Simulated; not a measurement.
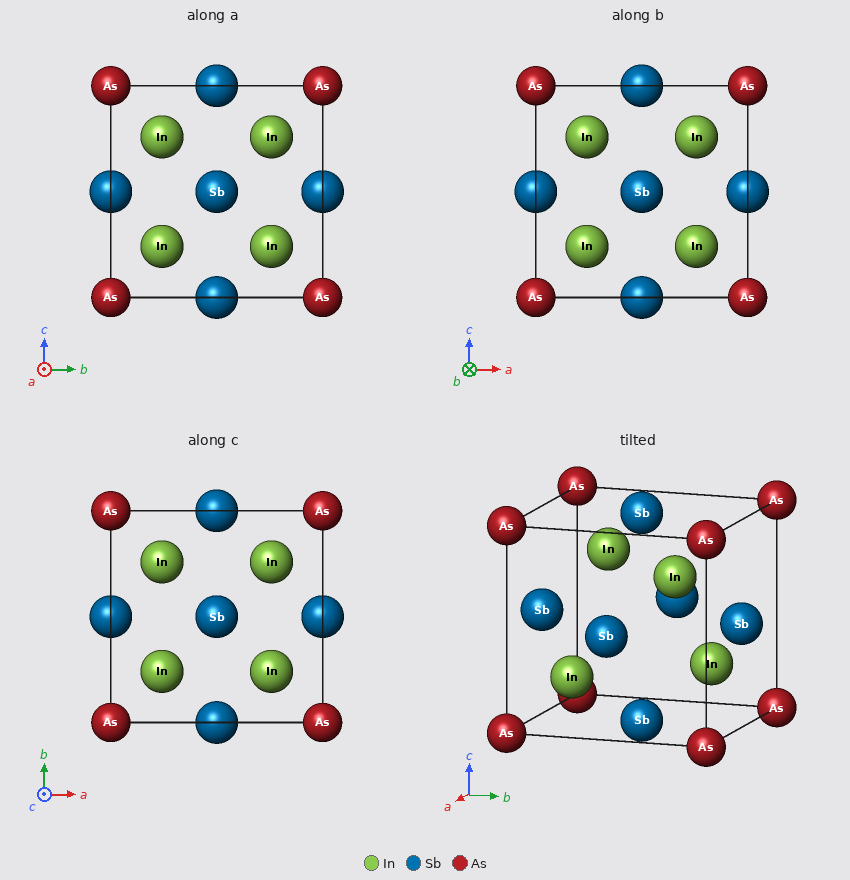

Shown here is a spheres-only view of the crystal, taken along the a axis, along the b axis, along the c axis and slightly off an axis. The parallelepiped is the conventional unit cell.

Lattice parameters: a = 6.460 Å, b = 6.460 Å, c = 6.460 Å, α = 90.00°, β = 90.00°, γ = 90.00°.

Q: Express the structure as a table of Wyckoff sites, with free fractional coordinates to two decimals.

A: Space group P-43m (No. 215).
```tsv
atom	site	x	y	z
In	4e	0.24	0.76	0.24
Sb	3c	0.00	0.50	0.50
As	1a	0.00	0.00	0.00
```

Its origin is a structure type filled with these elements by a generator (whether the compound takes this form wasn't checked). The cell was then strained or its atoms displaced on purpose. The atoms were relaxed in a fixed cell with DFT PBE, scalar-relativistic, plane waves, PAW.

Timing: the PBE relaxation behind this (8 atoms in its input) took 28 s of wall time on 4 threads of Intel Xeon 6975P-C (Granite Rapids), with a peak memory of 0.93 GiB. The host was shared with other jobs. The program was a development build.
